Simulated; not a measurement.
# Si on Ti(0001): change of the work function, part 2 of 6

How does Si on the fcc site change the work function of Ti(0001) as the layer fills?

Plane-wave DFT, PBE, built-in PAW (the session's first sound run).

So far, work function, upper face (eV): step 2 (the clean slab) 4.37.

**3. The covered slab, k-mesh 4×4×1, coverage 0.111 ML**

System of this step: Si/Ti(0001). The cell holds 37 atoms: 36 Ti and 1 Si. Its edges and angles: a = 8.850 Å, b = 8.850 Å, c = 27.201 Å, α = 90.0°, β = 90.0°, γ = 60.0°. Vacuum lies along c.

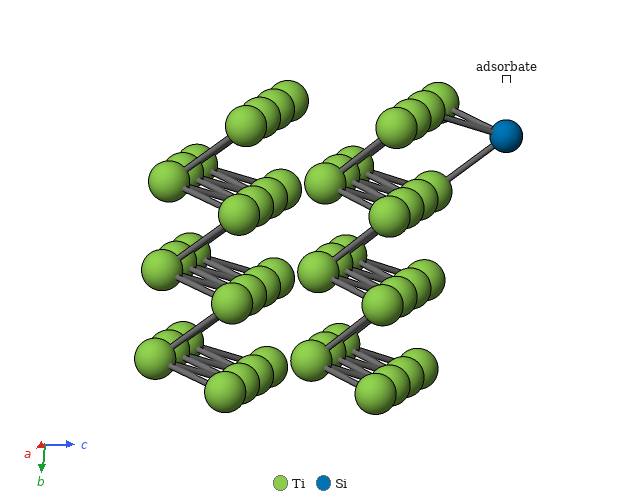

The cell of this step (titanium green, silicon blue). Bonds to atoms that aren't drawn are left out. Some periodic images of atoms are drawn too.

The clean slab as it ended is repeated in the plane and the adsorbate is set on one face; the cell's size fixes the coverage, and the k-mesh shrinks with it to keep the sampling density about even. Adsorbate and upper layers relax, since the dipole depends on the height.

Contents of input.yaml:

```yaml
crystal:
  lattice:
    - [8.8500000001, 0.0, 0.0]
    - [4.425, 7.6643248235, 0.0]
    - [0.0, 0.0, 27.2007603997]
  atoms:
    - { symbol: Ti, position: [0.2222222222, 0.2222222222, 0.3308731031] }
    - { symbol: Ti, position: [0.0, 0.0, 0.4169846663] }
    - { symbol: Ti, position: [0.2222222222, 0.2222222222, 0.5055962999] }
    - { symbol: Ti, position: [0.0, 0.0, 0.5853247646] }
    - { symbol: Ti, position: [0.2222222222, 0.5555555556, 0.3308731031] }
    - { symbol: Ti, position: [0.0, 0.3333333333, 0.4169846663] }
    - { symbol: Ti, position: [0.2222222222, 0.5555555556, 0.5055962999] }
    - { symbol: Ti, position: [0.0, 0.3333333333, 0.5853247646] }
    - { symbol: Ti, position: [0.2222222222, 0.8888888889, 0.3308731031] }
    - { symbol: Ti, position: [0.0, 0.6666666667, 0.4169846663] }
    - { symbol: Ti, position: [0.2222222222, 0.8888888889, 0.5055962999] }
    - { symbol: Ti, position: [0.0, 0.6666666667, 0.5853247646] }
    - { symbol: Ti, position: [0.5555555556, 0.2222222222, 0.3308731031] }
    - { symbol: Ti, position: [0.3333333333, 0.0, 0.4169846663] }
    - { symbol: Ti, position: [0.5555555556, 0.2222222222, 0.5055962999] }
    - { symbol: Ti, position: [0.3333333333, 0.0, 0.5853247646] }
    - { symbol: Ti, position: [0.5555555556, 0.5555555556, 0.3308731031] }
    - { symbol: Ti, position: [0.3333333333, 0.3333333333, 0.4169846663] }
    - { symbol: Ti, position: [0.5555555556, 0.5555555556, 0.5055962999] }
    - { symbol: Ti, position: [0.3333333333, 0.3333333333, 0.5853247646] }
    - { symbol: Ti, position: [0.5555555556, 0.8888888889, 0.3308731031] }
    - { symbol: Ti, position: [0.3333333333, 0.6666666667, 0.4169846663] }
    - { symbol: Ti, position: [0.5555555556, 0.8888888889, 0.5055962999] }
    - { symbol: Ti, position: [0.3333333333, 0.6666666667, 0.5853247646] }
    - { symbol: Ti, position: [0.8888888889, 0.2222222222, 0.3308731031] }
    - { symbol: Ti, position: [0.6666666667, 0.0, 0.4169846663] }
    - { symbol: Ti, position: [0.8888888889, 0.2222222222, 0.5055962999] }
    - { symbol: Ti, position: [0.6666666667, 0.0, 0.5853247646] }
    - { symbol: Ti, position: [0.8888888889, 0.5555555556, 0.3308731031] }
    - { symbol: Ti, position: [0.6666666667, 0.3333333333, 0.4169846663] }
    - { symbol: Ti, position: [0.8888888889, 0.5555555556, 0.5055962999] }
    - { symbol: Ti, position: [0.6666666667, 0.3333333333, 0.5853247646] }
    - { symbol: Ti, position: [0.8888888889, 0.8888888889, 0.3308731031] }
    - { symbol: Ti, position: [0.6666666667, 0.6666666667, 0.4169846663] }
    - { symbol: Ti, position: [0.8888888889, 0.8888888889, 0.5055962999] }
    - { symbol: Ti, position: [0.6666666667, 0.6666666667, 0.5853247646] }
    - { symbol: Si, position: [0.1111111111, 0.1111111111, 0.6691268969] }
kpoints:
  mp_grid: { grid: [4, 4, 1] }
hamiltonian:
  xc: pbe
scf:
  occupations: { method: fermi_dirac, width: 0.1 }
  convergence: { dr2_threshold: 1.0e-08 }
efield:
  axis: 3
  dipole_correction: true
  ramp_position: 0.97
  ramp_width: 0.06
relax:
  f_tol: 0.02
  max_steps: 60
  constraints:
    - { sites: [0, 1, 4, 5, 8, 9, 12, 13, 16, 17, 20, 21, 24, 25, 28, 29, 32, 33] }
output:
  bader: true
  write_potential: true
  write_density: true
  volumetric_format: npy
```

Run with:

```console
$ dft run input.yaml --threads 4 --pin off --max-ram 12288MiB --backend cpu --events-out ev --progress --plain --runs-dir out
```

Numbers of over 12 decimals in the logs are rounded to 6 here.

What it wrote:

```text
[...]
Crystal: 37 atoms, lattice volume = 1845.008 Å³
Basis set: ecut = 420 eV, 36061 PW (Γ), exchange–correlation on 120×120×384 points (8 copies of the dense FFT grid, shifted against one another)
Bands: 262, of which v1, the nominal top of the filled ones, is band 218 counted from 1 (217 counted from 0)
Symmetry: 6 space group operations
[...]
k-points: 4 of 16 (time reversal used)
[...]
SCF iter   1: F=—  HF=-90607.518302 eV  |F-HF|=—  |Δ(HF+E_count)|=         —  Δρ=6.51e-3  dr2=9.00e0  ethr=1.77e-3  p=-0.145 e·Å  D=-1.42e-2 V/Å  ΔV_dip=0.39 eV  dr2_dipole=3.02e0  V_vac-E_F(+/−)=4.49/4.11 eV  ⟨swp⟩=10.0  Hψ=5179  notcnv=0
[...]
SCF iter  11: F=-90607.442281 eV  HF=-90607.442281 eV  |F-HF|=9.31e-10  |Δ(HF+E_count)|=   1.00e-8  Δρ=2.14e-7  dr2=3.18e-9  ethr=2.29e-12  p=-0.115 e·Å  D=-1.13e-2 V/Å  ΔV_dip=0.31 eV  dr2_dipole=6.91e-10  V_vac-E_F(+/−)=4.72/4.42 eV  ⟨swp⟩=11.0  Hψ=6243  notcnv=0
SCF 1 converged in 11 iterations: F = -90607.442281 eV  dr2 = 3.18e-9
[...]
relax step   1: F+E_penalty+E_count = -90607.44228113 eV  Δ(F+E_penalty+E_count) = +0.000e0 eV  max|allowed force component| = 1.956e0 eV/Å  Δτ_max = 0.0000 Å  (11 SCF iters, accepted)
[...]
SCF iter   1: F=—  HF=-90607.971596 eV  |F-HF|=—  |Δ(HF+E_count)|=         —  Δρ=3.72e-3  dr2=1.32e0  ethr=2.69e-4  p=-0.115 e·Å  D=-1.13e-2 V/Å  ΔV_dip=0.31 eV  dr2_dipole=5.39e-2  V_vac-E_F(+/−)=4.72/4.42 eV  ⟨swp⟩=1.2  Hψ=2950  notcnv=0
[...]
eigensolver tolerance schedule calibrated: the retry pair's looser diagonalisation under-reported the residual by θ = 0.11 (0.10/decade); ethr = c·dr2/N_el runs at the constant in force after the calibration composes with the one it found (an armed cap, an earlier calibration), c = 9.6e-2
[...]
SCF iter   2: F=—  HF=-90607.878562 eV  |F-HF|=—  |Δ(HF+E_count)|=   9.30e-2  Δρ=1.84e-3  dr2=1.64e-1  ethr=2.69e-4  p=-0.093 e·Å  D=-9.12e-3 V/Å  ΔV_dip=0.25 eV  dr2_dipole=1.18e-3  V_vac-E_F(+/−)=4.66/4.41 eV  ⟨swp⟩=2.8  Hψ=1549  notcnv=0
[...]
SCF iter  10: F=-90607.865016 eV  HF=-90607.865016 eV  |F-HF|=6.85e-9  |Δ(HF+E_count)|=   4.33e-8  Δρ=3.79e-7  dr2=6.24e-9  ethr=2.21e-12  p=-0.094 e·Å  D=-9.26e-3 V/Å  ΔV_dip=0.25 eV  dr2_dipole=2.62e-10  V_vac-E_F(+/−)=4.66/4.41 eV  ⟨swp⟩=18.5  Hψ=10100  notcnv=0
SCF 2 converged in 10 iterations: F = -90607.865016 eV  dr2 = 6.24e-9
relax step   2: F+E_penalty+E_count = -90607.86501644 eV  Δ(F+E_penalty+E_count) = -4.227e-1 eV  max|allowed force component| = 1.112e0 eV/Å  Δτ_max = 0.1948 Å  (10 SCF iters, accepted)
SCF iter   1: F=—  HF=-90608.040161 eV  |F-HF|=—  |Δ(HF+E_count)|=         —  Δρ=3.37e-3  dr2=1.50e0  ethr=2.47e-3  p=-0.094 e·Å  D=-9.26e-3 V/Å  ΔV_dip=0.25 eV  dr2_dipole=3.19e-1  V_vac-E_F(+/−)=4.67/4.42 eV  ⟨swp⟩=3.0  Hψ=1804  notcnv=0
[...]
SCF iter  10: F=-90607.983274 eV  HF=-90607.983274 eV  |F-HF|=3.89e-9  |Δ(HF+E_count)|=   4.30e-8  Δρ=3.13e-7  dr2=5.44e-9  ethr=2.29e-12  p=-0.070 e·Å  D=-6.84e-3 V/Å  ΔV_dip=0.19 eV  dr2_dipole=5.07e-10  V_vac-E_F(+/−)=4.60/4.41 eV  ⟨swp⟩=16.2  Hψ=10044  notcnv=0
SCF 3 converged in 10 iterations: F = -90607.983274 eV  dr2 = 5.44e-9
[...]
relax step   3: F+E_penalty+E_count = -90607.98327397 eV  Δ(F+E_penalty+E_count) = -1.183e-1 eV  max|allowed force component| = 2.213e-1 eV/Å  Δτ_max = 0.1948 Å  (10 SCF iters, accepted)
[...]
relax step   4: F+E_penalty+E_count = -90608.02227438 eV  Δ(F+E_penalty+E_count) = -3.900e-2 eV  max|allowed force component| = 5.041e-2 eV/Å  Δτ_max = 0.0876 Å  (10 SCF iters, accepted)
[...]
relax step   5: F+E_penalty+E_count = -90608.02728437 eV  Δ(F+E_penalty+E_count) = -5.010e-3 eV  max|allowed force component| = 2.726e-2 eV/Å  Δτ_max = 0.0258 Å  (10 SCF iters, accepted)
SCF iter   1: F=—  HF=-90608.026974 eV  |F-HF|=—  |Δ(HF+E_count)|=         —  Δρ=3.23e-4  dr2=8.78e-3  ethr=4.51e-5  p=-0.056 e·Å  D=-5.45e-3 V/Å  ΔV_dip=0.15 eV  dr2_dipole=9.60e-4  V_vac-E_F(+/−)=4.56/4.41 eV  ⟨swp⟩=2.0  Hψ=1314  notcnv=0
[...]
SCF iter   8: F=-90608.027795 eV  HF=-90608.027795 eV  |F-HF|=1.03e-8  |Δ(HF+E_count)|=   5.05e-8  Δρ=2.11e-7  dr2=1.04e-9  ethr=2.29e-12  p=-0.054 e·Å  D=-5.32e-3 V/Å  ΔV_dip=0.14 eV  dr2_dipole=7.07e-15  V_vac-E_F(+/−)=4.56/4.41 eV  ⟨swp⟩=12.8  Hψ=7759  notcnv=0
SCF 6 converged in 8 iterations: F = -90608.027795 eV  dr2 = 1.04e-9
relax step   6: F+E_penalty+E_count = -90608.02779484 eV  Δ(F+E_penalty+E_count) = -5.105e-4 eV  max|allowed force component| = 5.199e-3 eV/Å  Δτ_max = 0.0071 Å  (8 SCF iters, accepted)
NSCF: frozen V_eff on 4 k-points
[...]
SCF converged after 8 iterations
Free energy (F): -90608.027795 eV
[...]
Internal energy: -90605.789256 eV  (E = F + TS)
E sigma→0 (E₀):  -90606.908525 eV
Entropy (-TS):   -2.238539 eV (-60.501 meV/atom)
Fermi energy:    1.801305 eV
Dipole field:    D = -0.005324 V/Å  (p = -0.054281 e·Å, saw-weighted, corrected)
Work function:   Φ+ = 4.5572 eV   Φ− = 4.4124 eV
[...]
--- Forces (eV/Å), atoms counted from 1 ---
  atom   1  Ti    -0.01149772    -0.00663821     0.56966945
  atom   2  Ti     0.01210996     0.00699169    -0.64075408
  atom   3  Ti     0.00016018     0.00009248     0.00015868
  atom   4  Ti    -0.00057472    -0.00033182     0.00519887
  atom   5  Ti    -0.01344851     0.00776450     0.62592132
  atom   6  Ti     0.00000000    -0.01398338    -0.64075408
  atom   7  Ti    -0.00047775     0.00027583     0.00051954
  atom   8  Ti    -0.00000000     0.00066363     0.00519887
  atom   9  Ti    -0.00000000     0.01327642     0.56966945
  atom  10  Ti     0.08103883    -0.04678779    -0.59135144
  atom  11  Ti     0.00000000    -0.00018496     0.00015868
  atom  12  Ti    -0.00341526     0.00197180    -0.00394029
  atom  13  Ti     0.00000000    -0.01552900     0.62592132
  atom  14  Ti    -0.01210996     0.00699169    -0.64075408
  atom  15  Ti     0.00000000    -0.00055166     0.00051954
  atom  16  Ti     0.00057472    -0.00033182     0.00519887
  atom  17  Ti     0.01344851     0.00776450     0.62592132
  atom  18  Ti     0.04297862     0.02481372    -0.52977944
  atom  19  Ti     0.00047775     0.00027583     0.00051954
  atom  20  Ti    -0.00196157    -0.00113251    -0.00288657
  atom  21  Ti    -0.00801051     0.00462487     0.56727525
  atom  22  Ti     0.00000000    -0.04962744    -0.52977944
  atom  23  Ti     0.00040425    -0.00023339     0.00125006
  atom  24  Ti    -0.00000000     0.00226503    -0.00288657
  atom  25  Ti     0.01149772    -0.00663821     0.56966945
  atom  26  Ti    -0.00000000     0.09357558    -0.59135144
  atom  27  Ti    -0.00016018     0.00009248     0.00015868
  atom  28  Ti     0.00000000    -0.00394360    -0.00394029
  atom  29  Ti     0.00000000    -0.00924974     0.56727525
  atom  30  Ti    -0.04297862     0.02481372    -0.52977944
  atom  31  Ti    -0.00000000     0.00046678     0.00125006
  atom  32  Ti     0.00196157    -0.00113251    -0.00288657
  atom  33  Ti     0.00801051     0.00462487     0.56727525
  atom  34  Ti    -0.08103883    -0.04678779    -0.59135144
  atom  35  Ti    -0.00040425    -0.00023339     0.00125006
  atom  36  Ti     0.00341526     0.00197180    -0.00394029
  atom  37  Si     0.00000000    -0.00000000    -0.00382677
  max |Σ_I F_I| component: 1.73e-5 eV/Å
--- Band table (eV) ---
  k-point 0: bands = [... 214 lower, 1.7759, 1.7759, 1.8322, 1.8434, 1.8434, 1.8796, 1.8796, 1.8914, ... 40 higher]
  k-point 1: bands = [... 214 lower, 1.7065, 1.7449, 1.7609, 1.7736, 1.8369, 1.8498, 1.8546, 1.8804, ... 40 higher]
  k-point 2: bands = [... 214 lower, 1.7267, 1.7769, 1.7797, 1.8090, 1.8122, 1.8241, 1.8753, 1.9412, ... 40 higher]
  k-point 3: bands = [... 214 lower, 1.6917, 1.7298, 1.7779, 1.8104, 1.8163, 1.8524, 1.8782, 1.9084, ... 40 higher]
--- Relaxed structure (6 steps of the walk, 6 accepted, 0 SCFs on fresh bases) ---
  F+E_penalty+E_count = -90608.02779484 eV   max|allowed force component| = 5.199e-3 eV/Å
  atoms:
    - { symbol: Ti, position: [0.222222, 0.222222, 0.3308731031] }
    - { symbol: Ti, position: [1.111110140331376e-11, 1.1111101403313758e-11, 0.4169846663] }
    - { symbol: Ti, position: [0.224159, 0.224159, 0.503856] }
    - { symbol: Ti, position: [-0.000857529, -0.000857529, 0.582904] }
    - { symbol: Ti, position: [0.222222, 0.555556, 0.3308731031] }
    - { symbol: Ti, position: [1.1111139786024182e-11, 0.333333, 0.4169846663] }
    - { symbol: Ti, position: [0.221954, 0.555690, 0.508006] }
    - { symbol: Ti, position: [-0.000857529, 0.335048, 0.582904] }
    - { symbol: Ti, position: [0.222222, 0.888889, 0.3308731031] }
    - { symbol: Ti, position: [-2.2222224060897133e-11, 0.666667, 0.4169846663] }
    - { symbol: Ti, position: [0.224159, 0.885015, 0.503856] }
    - { symbol: Ti, position: [-0.00531358, 0.669323, 0.586231] }
    - { symbol: Ti, position: [0.555556, 0.222222, 0.3308731031] }
    - { symbol: Ti, position: [0.333333, 1.1111101403313757e-11, 0.4169846663] }
    - { symbol: Ti, position: [0.555690, 0.221954, 0.508006] }
    - { symbol: Ti, position: [0.335048, -0.000857529, 0.582904] }
    - { symbol: Ti, position: [0.555556, 0.555556, 0.3308731031] }
    - { symbol: Ti, position: [0.333333, 0.333333, 0.4169846663] }
    - { symbol: Ti, position: [0.555690, 0.555690, 0.508006] }
    - { symbol: Ti, position: [0.329356, 0.329356, 0.588647] }
    - { symbol: Ti, position: [0.555556, 0.888889, 0.3308731031] }
    - { symbol: Ti, position: [0.333333, 0.666667, 0.4169846663] }
    - { symbol: Ti, position: [0.560217, 0.886558, 0.503660] }
    - { symbol: Ti, position: [0.329356, 0.674622, 0.588647] }
    - { symbol: Ti, position: [0.888889, 0.222222, 0.3308731031] }
    - { symbol: Ti, position: [0.666667, -2.222223468803194e-11, 0.4169846663] }
    - { symbol: Ti, position: [0.885015, 0.224159, 0.503856] }
    - { symbol: Ti, position: [0.669323, -0.00531358, 0.586231] }
    - { symbol: Ti, position: [0.888889, 0.555556, 0.3308731031] }
    - { symbol: Ti, position: [0.666667, 0.333333, 0.4169846663] }
    - { symbol: Ti, position: [0.886558, 0.560217, 0.503660] }
    - { symbol: Ti, position: [0.674622, 0.329356, 0.588647] }
    - { symbol: Ti, position: [0.888889, 0.888889, 0.3308731031] }
    - { symbol: Ti, position: [0.666667, 0.666667, 0.4169846663] }
    - { symbol: Ti, position: [0.886558, 0.886558, 0.503660] }
    - { symbol: Ti, position: [0.669323, 0.669323, 0.586231] }
    - { symbol: Si, position: [0.111111, 0.111111, 0.650750] }
--- Bader charges: 37 sites ---
  site symbol  charge [e]  shift [e]
     0     Ti     -0.0597     0.0000
     1     Ti      0.0754     0.0000
     2     Ti      0.1090     0.0000
     3     Ti      0.2123     0.0008
     4     Ti     -0.0539     0.0000
     5     Ti      0.0755     0.0000
     6     Ti      0.1746     0.0000
     7     Ti      0.2123     0.0008
     8     Ti     -0.0597     0.0000
     9     Ti      0.0676     0.0000
    10     Ti      0.1090     0.0000
    11     Ti     -0.2114     0.0000
    12     Ti     -0.0539     0.0000
    13     Ti      0.0754     0.0000
    14     Ti      0.1746     0.0000
    15     Ti      0.2123     0.0008
    16     Ti     -0.0539     0.0000
    17     Ti      0.0130     0.0000
    18     Ti      0.1746     0.0000
    19     Ti     -0.0567     0.0000
    20     Ti     -0.0554     0.0000
    21     Ti      0.0100     0.0000
    22     Ti      0.1311     0.0000
    23     Ti     -0.0567     0.0000
    24     Ti     -0.0597     0.0000
    25     Ti      0.0676     0.0000
    26     Ti      0.1089     0.0000
    27     Ti     -0.2114     0.0000
    28     Ti     -0.0554     0.0000
    29     Ti      0.0101     0.0000
    30     Ti      0.1311     0.0000
    31     Ti     -0.0567     0.0000
    32     Ti     -0.0554     0.0000
    33     Ti      0.0679     0.0000
    34     Ti      0.1311     0.0000
    35     Ti     -0.2114     0.0000
    36     Si     -1.0322     0.0024
  estimated error of the sums over rays = 8.0e-4 e
```

Wall time 16 min (4 threads of Arm Neoverse V1, shared host); peak memory 7.9 GiB; 45 min of CPU time.

The steps of the relaxation:

```tsv
step	energy less that of the first step (eV)	largest force component (eV/Å)
1	0.0000	1.9562
2	-0.4227	1.1116
3	-0.5410	0.2213
4	-0.5800	0.0504
5	-0.5850	0.0273
6	-0.5855	0.0052
```

The run keeps the 6 symmetry operations that it works with, so distortions that break them were not tested.

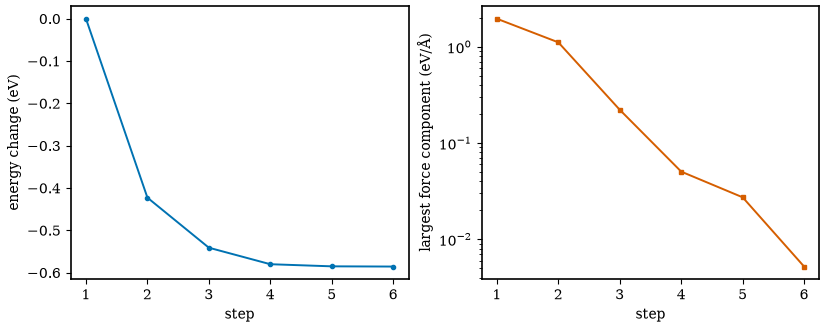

Energy and largest force along the relaxation.

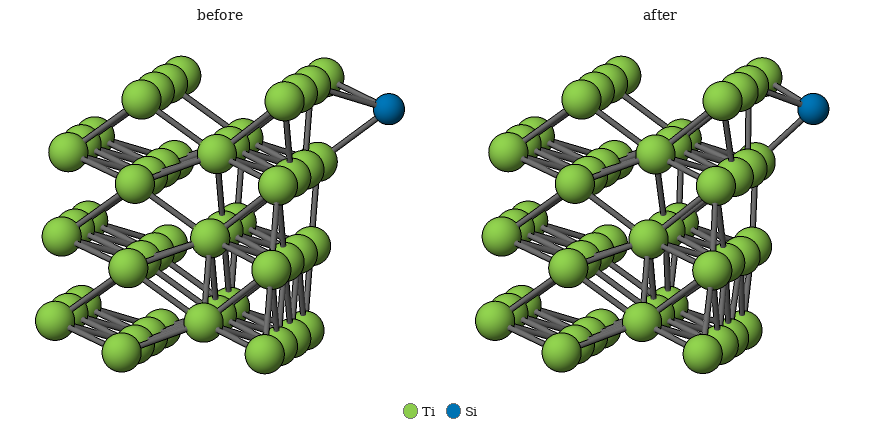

Before and after, at one scale. Bonds to atoms that aren't drawn are left out.

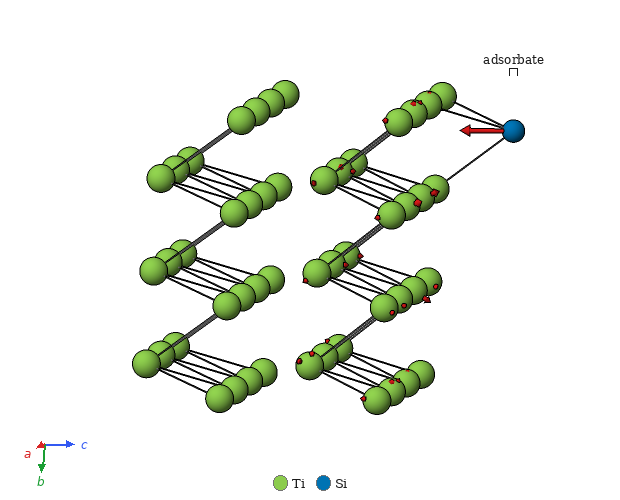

Displacements in the relaxation, exaggerated; the longest in the cell stands for 0.50 Å. Bonds to atoms that aren't drawn are left out. Some periodic images of atoms are drawn too.

The atoms that moved most (Å):

```tsv
atom	dx	dy	dz	length
Si37	0.000	0.000	-0.500	0.500
Ti20	-0.053	-0.030	0.090	0.109
Ti32	0.053	-0.030	0.090	0.109
Ti24	0.000	0.061	0.090	0.109
Ti4	-0.011	-0.007	-0.066	0.067
Ti16	0.011	-0.007	-0.066	0.067
Ti8	0.000	0.013	-0.066	0.067
Ti19	0.002	0.001	0.066	0.066
```

Final coordinates:

```
Ti Si
1.0
     8.85000    0.00000    0.00000
     4.42500    7.66432    0.00000
     0.00000    0.00000   27.20076
Ti Si
36 1
Cartesian
  2.9500 1.7032 9.0000
  0.0000 0.0000 11.3423
  2.9757 1.7180 13.7053
  -0.0114 -0.0066 15.8554
  4.4250 4.2580 9.0000
  1.4750 2.5548 11.3423
  4.4232 4.2590 13.8181
  1.4750 2.5679 15.8554
  5.9000 6.8127 9.0000
  2.9500 5.1095 11.3423
  5.9000 6.7830 13.7053
  2.9147 5.1299 15.9459
  5.9000 1.7032 9.0000
  2.9500 0.0000 11.3423
  5.9000 1.7011 13.8181
  2.9614 -0.0066 15.8554
  7.3750 4.2580 9.0000
  4.4250 2.5548 11.3423
  7.3768 4.2590 13.8181
  4.3722 2.5243 16.0116
  8.8500 6.8127 9.0000
  5.9000 5.1095 11.3423
  8.8809 6.7949 13.6999
  5.9000 5.1705 16.0116
  8.8500 1.7032 9.0000
  5.9000 0.0000 11.3423
  8.8243 1.7180 13.7053
  5.9000 -0.0407 15.9459
  10.3250 4.2580 9.0000
  7.3750 2.5548 11.3423
  10.3250 4.2937 13.6999
  7.4278 2.5243 16.0116
  11.8000 6.8127 9.0000
  8.8500 5.1095 11.3423
  11.7691 6.7949 13.6999
  8.8853 5.1299 15.9459
  1.4750 0.8516 17.7009
```

This step gave:

```yaml
energy_at_zero_smearing: -90606.9085 eV
work_function_upper_face: 4.557 eV
work_function_lower_face: 4.412 eV
dipole_along_the_normal: -0.05428 e·Å
step_between_the_vacuum_levels: 0.1448 eV
```

Running mean over 2.342 Å of the planar mean; the ramp of the sawtooth is left out. The electron's electrostatic potential energy less the Fermi level by z:

```tsv
z (Å)	electron's electrostatic potential energy less the Fermi level (eV)
4	4.41
5	4.39
6	4.23
7	2.88
8	-3.13
9	-6.73
10	-6.59
11	-6.58
12	-6.43
13	-6.37
14	-6.89
15	-7.48
16	-6.85
17	-3.46
18	2.10
19	3.87
20	4.49
21	4.55
22	4.56
23	4.56
24	4.56
```

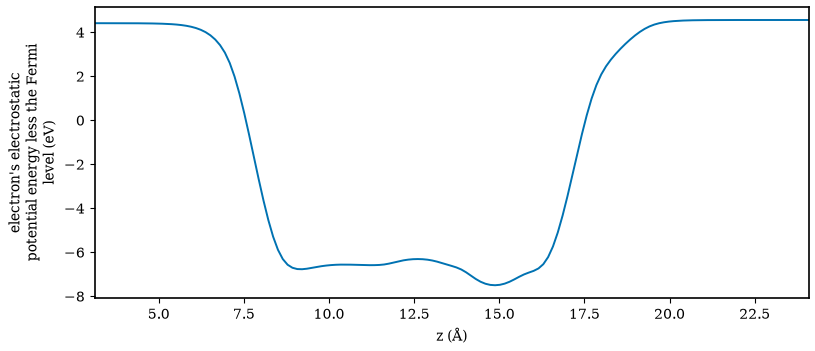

Electron's electrostatic potential energy less the Fermi level against z.

The relaxation took 6 steps and lowered the energy by 0.59 eV; the largest force on the free atoms ends at 0.0052 eV/Å.

The covered face has 4.56 eV, +0.18 eV against the clean one; the bare back face has moved by -0.01 eV, a measure of how thin the slab is.

(Continued in part 3 of 6.)

[Logs are printed without paths, hosts, clocks, repeated set-up lines and the standing remarks that a program may print on its own settings, such as how far it seeks lower states.]

[Hosts, paths, dates, database ids (printed as entryN), source tags and the programs' standing remarks are cut or masked in the printed files.]

[Maps of the electrostatic potential energy from the program leave out the sawtooth potential of an applied field or a dipole correction, so their vacuum need not be flat; planar profiles and work functions include it.]
